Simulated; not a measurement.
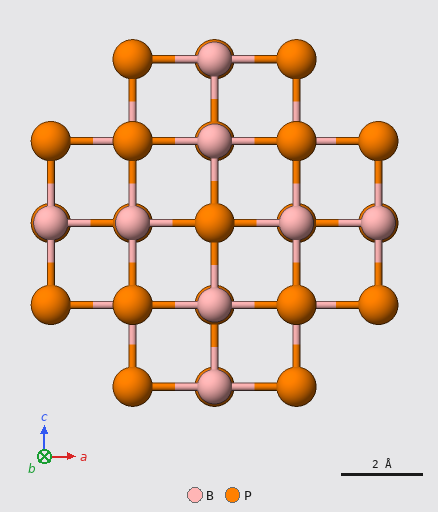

Starting structure of a crystal of BP (built on the rocksalt type). A ball-and-stick model of the conventional cell (4 times the calculation's cell), seen along the b axis. Lengths and directions refer to the drawn axes.

Computed with DFT, PBEsol, plane waves, PAW.

Input file:
```yaml
crystal:
  lattice:
    - [0.0, 2.029255, 2.029255]
    - [2.029255, 0.0, 2.029255]
    - [2.029255, 2.029255, 0.0]
  atoms:
    - { symbol: B, position: [0.0, 0.0, 0.0] }
    - { symbol: P, position: [0.5, 0.5, 0.5] }
kpoints:
  mp_grid: { grid: [8, 8, 8] }
hamiltonian:
  xc: pbesol
scf:
  occupations: { method: fermi_dirac, width: 0.03 }
relax:
  f_tol: 0.01
  cell: {}
  max_steps: 120
```

Run as
```bash
dft run input.yaml --threads 2 --pin off --max-ram 20275MiB --backend cpu --events-out ev --progress --plain --runs-dir out
```

**What does the optimiser find from here?**

No atom moves by more than 0.005 Å relative to the cell. Cell: a = b = c 4.059 → 4.279 Å (+5.4 %). Volume +17.2 %. Some distances before and after: B1–P2 2.029 → 2.139 Å. The space group stays Fm-3m (No. 225). The energy falls by 144 meV per atom in 5 accepted moves (7 points after the start). All forces vanish by symmetry, so only the cell relaxes. The pressure goes from 36.64 to 0.01 GPa. The SCF was repeated twice at an unchanged geometry on a basis and grid sized afresh for the cell, which shifted the energy by 2.6 meV per atom at most. The run took 1.6 s on 2 threads of AMD EPYC 7R13 Processor (Zen 3), with other jobs on the host, peak memory 0.3 GiB.

The structure at the end:

```
B P
1.0
     0.00000    2.13931    2.13931
     2.13931    0.00000    2.13931
     2.13931    2.13931    0.00000
B P
1 1
Direct
  0.00000 0.00000 0.00000
  0.50000 0.50000 0.50000
```

After the run, drawn alike:

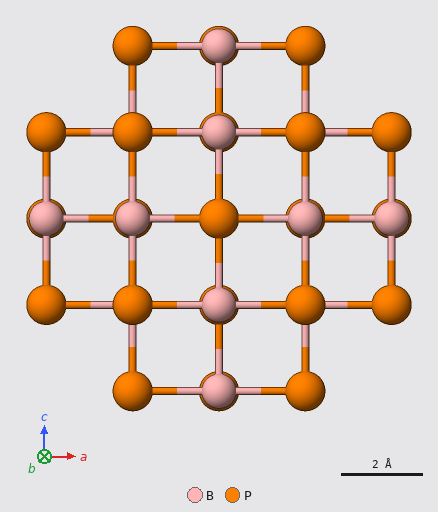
